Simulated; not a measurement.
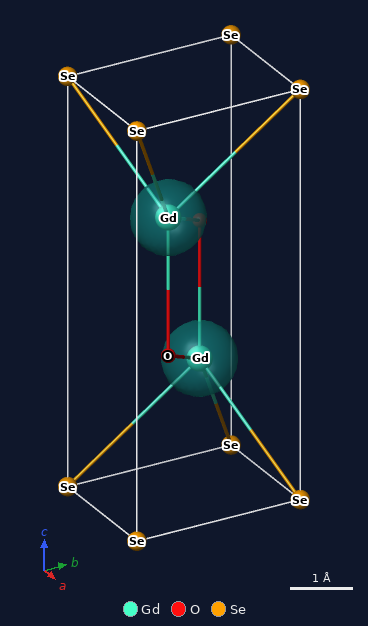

The picture shows: Gd₂SeO₂. Isosurface of the magnetisation density (up minus down) at +2 e/Å³ (teal), seen slightly off an axis. Sticks mark near contacts.

Space group P-3m1; a generated structure, not necessarily the stable one; Hubbard U of 5 eV on Gd f only; spin-polarised.

Level of theory: DFT PBEsol+U, scalar-relativistic, plane waves, PAW.

Question: Describe the spin distribution.

Answer: The spin density sits on Gd: +6.8 μB (×2) in one cell of 5 atoms: parallel moments (a ferromagnetic arrangement) in this solution. The cell of the calculation (5 atoms) carries 14.0 μB of net spin moment.

The PBEsol+U cell relaxation behind this (5 atoms in its input) took 25 s of wall time on 8 threads of Arm Neoverse V1, with a peak memory of 0.88 GiB. The host was shared, so the time is rough. The program was a development build.
